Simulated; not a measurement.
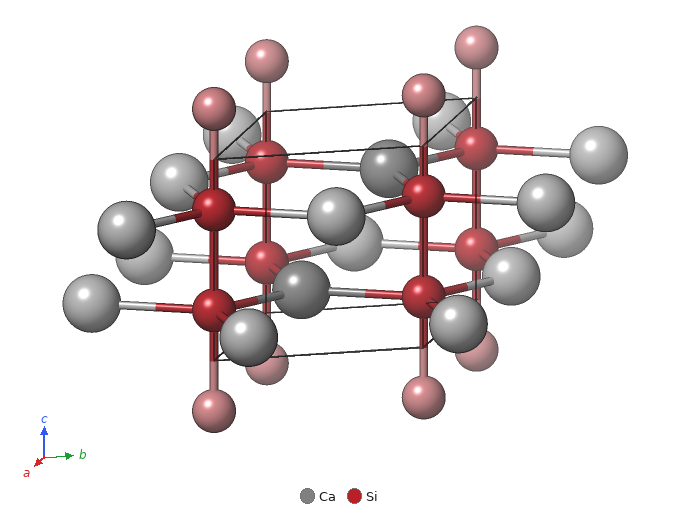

Crystal structure, ball-and-stick style, seen slightly off an axis. Atoms at the boundary of the conventional unit cell (the box) are drawn once for each face, edge or corner they touch. Bonded neighbours in the next cells are drawn too, in fainter colours. Cell: a = 5.04 Å, b = 5.04 Å, c = 4.78 Å, α = 90.00°, β = 90.00°, γ = 120.00°.

Provenance: a structure type filled with these elements by a generator (whether the compound takes this form wasn't checked). Earlier steps of the study may have refined or changed the cell and positions. The program was used for an electronic-structure calculation on it.

Describe the crystal.

The formula is CaSi. The symmetry is that of P6_3/mmc (No. 194), on a primitive hexagonal lattice. In the cell are 2 Ca, 2 Si, which makes 2 formula units. The neighbours of Ca are three Si in a trigonal planar arrangement at about 2.9 Å. Si is linked to three Ca and two Si in a distorted trigonal bipyramidal arrangement (about 2.9 Å to Ca, 2.4 Å to Si). With all bonds counted the structure is a three-dimensional framework. Leaving out the bonds to Ca, what remains is Si chains along [001].

Level of theory and settings: unnamed code, DFT PBE, scalar-relativistic, plane waves, PAW, a basis cut at 420 eV, Brillouin-zone sampling on a 12×12×10 mesh, Gaussian smearing of 0.1 eV, no spin polarisation.

Classify it as metallic or gapped, with the value.

No gap: in this calculation bands cross the Fermi level.

How charged are the atoms, by the Bader scheme?

Ca +1.26 e; Si -1.26 e.

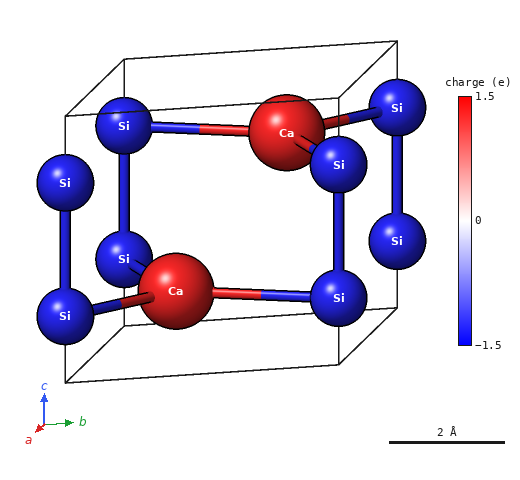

The atoms coloured by those charges. The run's cell of 4 atoms is drawn.

Is the structure in equilibrium?

Yes. All forces vanish to within 0.01 eV/Å. The pressure is 0.0 GPa, close to zero.

Timing: the PBE single point behind this (4 atoms in its input) took 83 s (wall time) on one thread of Intel Xeon Platinum 8488C (Sapphire Rapids), with a peak memory of 0.61 GiB. The command was `dft run input.yaml --threads 1 --pin off --max-ram 2560MiB --backend cpu --events-out ev --progress --plain --runs-dir out`. The host was shared with other jobs. The program was a development build.
